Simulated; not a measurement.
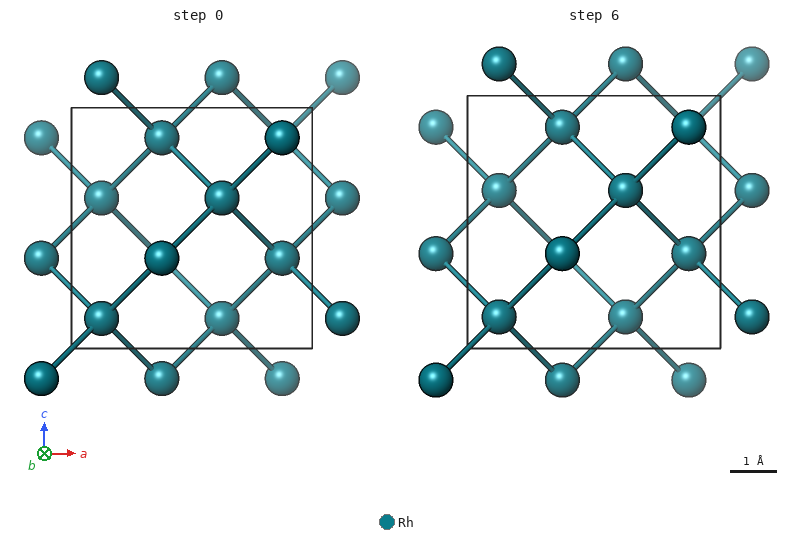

The structure of solid Rh (a generated structure, set up in Fd-3m) before (left) and after (right) a relaxation, at one scale.

Style: ball-and-stick. Shown: the conventional cell (4 times the calculation's cell), along the b axis. Lengths and directions refer to the drawn axes.

Phase: diamond.

Theory: DFT, RPBE, plane waves (420 eV) with PAW, scalar-relativistic. Settings: plane-wave cutoff 420 eV; k-point mesh 10 × 10 × 10; occupations fermi dirac; smearing width 0.1 eV; no spin polarisation; cell and atoms relaxed; force threshold 0.01 eV/Å; at most 60 steps.

Q: Summarise the run.

A: No atom moves by more than 0.005 Å relative to the cell. The volume changes by +15.9 %, with a = b = c 5.296 → 5.563 Å (+5.0 %). Among the contacts that change: Rh–Rh 2.293 → 2.409 Å. The space group stays Fd-3m (No. 227). After 4 accepted moves (6 points after the start) the energy has fallen by 0.392 eV per cell of the calculation. All forces vanish by symmetry, so only the cell relaxes. Pressure: 24.67 GPa at the start and 0.00 GPa at the end. The SCF was repeated twice at an unchanged geometry on a basis and grid sized afresh for the cell, which shifted the energy by 4.0 meV per cell of the calculation at most.

Run time: the RPBE relaxation behind this (2 atoms in its input) took 6.3 s of wall time on 2 threads of Arm Neoverse V1. The host was shared, and the program was a development build.
